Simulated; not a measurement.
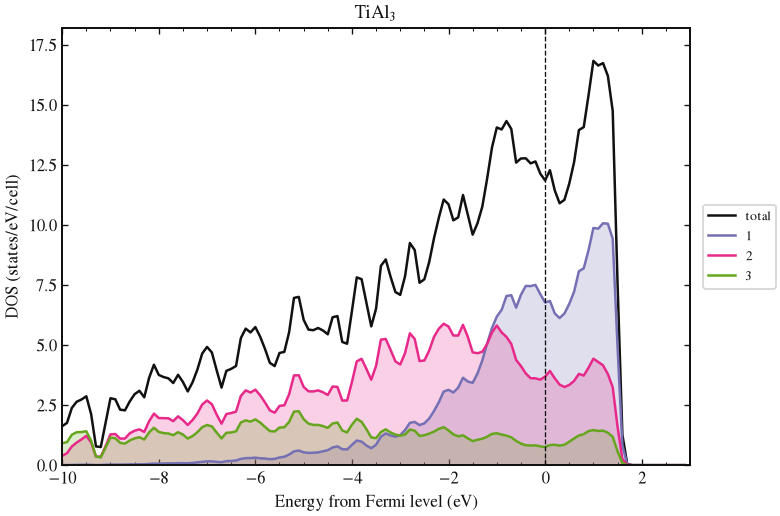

Density of states. Energies are counted from the Fermi level. The partial curves are projected on Löwdin-orthogonalised atomic shells.

System: TiAl₃, space group P1, 20 atoms in the cell; a = 7.54 Å, b = 7.51 Å, c = 7.52 Å, α = 114.77°, β = 107.79°, γ = 105.89°.

DFT PBE, scalar-relativistic, plane waves, PAW, no spin polarisation, 5×6×6 k mesh, 420 eV cutoff, Gaussian smearing of 0.1 eV.

### The numbered curves are projections. Which is which? The candidates: Al 3p, Al 3s, Ti 3d.

1 is Ti 3d; 2 is Al 3p; 3 is Al 3s.

### What is the density of states at the Fermi level?

It is a metal. The density of states at the Fermi level is about 12 per eV and cell (mean within 0.25 eV), or 0.6 per atom.

The PBE single point behind this (20 atoms in its input) needed 69 s of wall time on 4 threads of Arm Neoverse V2, with a peak memory of 1.6 GiB. The host was shared, so the time is rough. The program was a development build.
